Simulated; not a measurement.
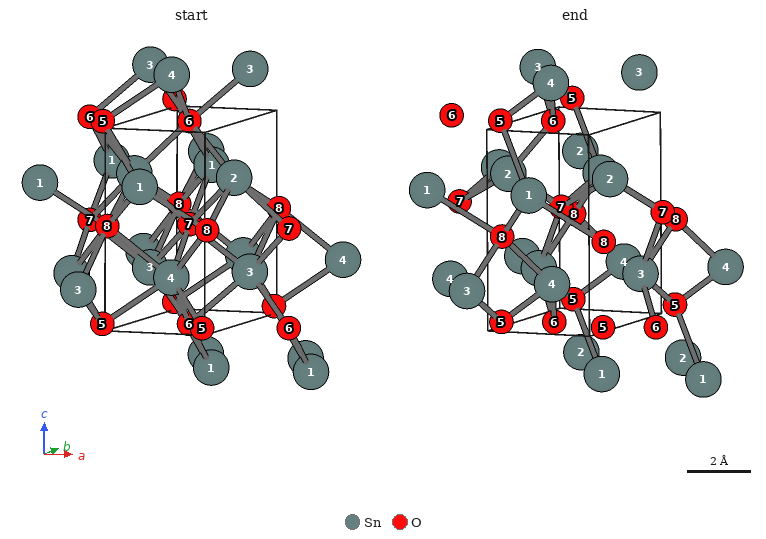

The structure of a crystal of SnO (a generated structure, set up in P1) (coarse preliminary run) before (left) and after (right) a relaxation, at one scale.

The picture is a ball-and-stick view of the cell of the calculation, seen slightly off an axis.

Theory: DFT PBE, scalar-relativistic, plane waves, PAW.

Input
```yaml
crystal:
  lattice:
    - [1.7805539194, -2.9937091009, -0.0251059558]
    - [-5.1323430917, -2.8728589124, -0.0130895061]
    - [0.011198208, -0.0475663928, -6.5012588464]
  atoms:
    - { symbol: Sn, position: [0.4605607384, 0.8413035247, 0.7373695715] }
    - { symbol: Sn, position: [1.0497643222, 0.3370791749, 0.7408717604] }
    - { symbol: Sn, position: [-0.0281005116, 0.6667361052, 0.2397064009] }
    - { symbol: Sn, position: [0.5397855007, 0.1746922193, 0.2555523804] }
    - { symbol: O, position: [0.9981558684, 0.9664563438, 1.0381459178] }
    - { symbol: O, position: [0.4754440287, 0.5105624232, 0.9893724558] }
    - { symbol: O, position: [0.4793077669, 0.5072620717, 0.4808844465] }
    - { symbol: O, position: [1.0250822863, -0.0040918628, 0.5180970666] }
basis:
  ecutwfc: 420
kpoints:
  mp_grid: { grid: [6, 4, 4] }
hamiltonian:
  xc: pbe
scf:
  occupations: { method: gaussian, width: 0.2 }
  lower_state_search: "off"
output:
  forces: true
  stress: true
  eigenvalues: true
relax:
  adjacent_minimum: "off"
  f_tol: 0.025
  max_steps: 60
  cell: { stress_tol: 0.25 }
```

Command:
```bash
dft run input.yaml --threads 1 --pin off --max-ram 2048MiB --backend cpu --events-out ev --progress --plain --runs-dir out
```

> Summarise the run.

The run was cut off at its time limit before the relaxation converged, so the last structure is only a point on the way. After 4 geometry steps the energy has fallen by 176 meV per atom. Largest force component: 1 eV/Å at the start, 0.5 eV/Å at the end. Pressure: −0.70 GPa at the start and 1.01 GPa at the end. The largest move relative to the cell is that of O7, 0.72 Å roughly along [−3 0 2]. By element the largest moves are O 0.72 Å, Sn 0.32 Å. The volume changes by +5.2 %, with a 3.483 → 3.572 Å (+2.5 %), b 5.882 → 6.091 Å (+3.6 %), c 6.501 → 6.451 Å (−0.8 %), α 89.8° → 90.0°, β 89.2° → 90.0°, γ 91.5° → 93.1°. Near-neighbour distances that change, for instance: Sn3–O7 2.471 → 3.304 Å, Sn4–O8 2.653 → 3.287 Å, Sn4–O7 2.461 → 3.086 Å, Sn4–O5 2.651 → 2.051 Å. Near contacts open: Sn3–O7 (2.47 → 3.30 Å). Among the angles between lasting bonds that change: Sn2–O6–Sn3 99.1° → 117.8°, O5–Sn3–O6 84.4° → 91.4°, O6–Sn2–O7 85.8° → 81.4°. The space group stays P1 (No. 1). The run took 5.8 min on 1 thread of Arm Neoverse N1 (shared host), peak memory 0.5 GiB.
